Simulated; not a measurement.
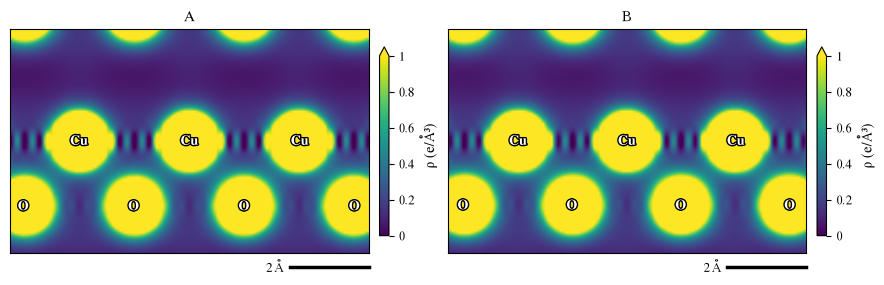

CuO. The valence pseudo-density of two cells that differ in size, on the (110) plane of each (indices in the axes of the calculation cell), at one length scale and on one colour scale; one has 9.4 and the other 9.8 Å³ an atom.

The calculation used Kohn-Sham DFT of a periodic cell, PBE, PseudoDojo stringent.

Core electrons are replaced by pseudopotentials, and the valence fields are smoothed inside the atomic spheres.

The larger cell:

```xyz
2
Lattice="2.8551 0.0000 0.0000 -1.4276 2.4726 0.0000 0.0000 0.0000 2.7864" Properties=species:S:1:pos:R:3 pbc="T T T"
Cu    0.0000    0.0000    0.0000
O     1.4276    0.8242    1.3932
```

The smaller cell: a = 2.817 Å, b = 2.817 Å, c = 2.750 Å, α = 90.00°, β = 90.00°, γ = 120.00°.

Question: Which is the denser cell? Describe the effect of the change.

Answer: Panel B is the smaller cell, by 4 % in volume. From the larger cell to the smaller, the shortest Cu–O contact goes from 2.16 to 2.13 Å, and the density at its midpoint from 0.4 to 0.43 e/Å³; the pressure goes from −3.9 to 2.8 GPa.

Time and hardware: of two timed runs behind this (PBE single point; inputs of 2 atoms), the shorter took 11 s of wall time and the longer 12 s, on 2 threads of Arm Neoverse V1. The hosts were shared, so the times are rough. The program was a development build.
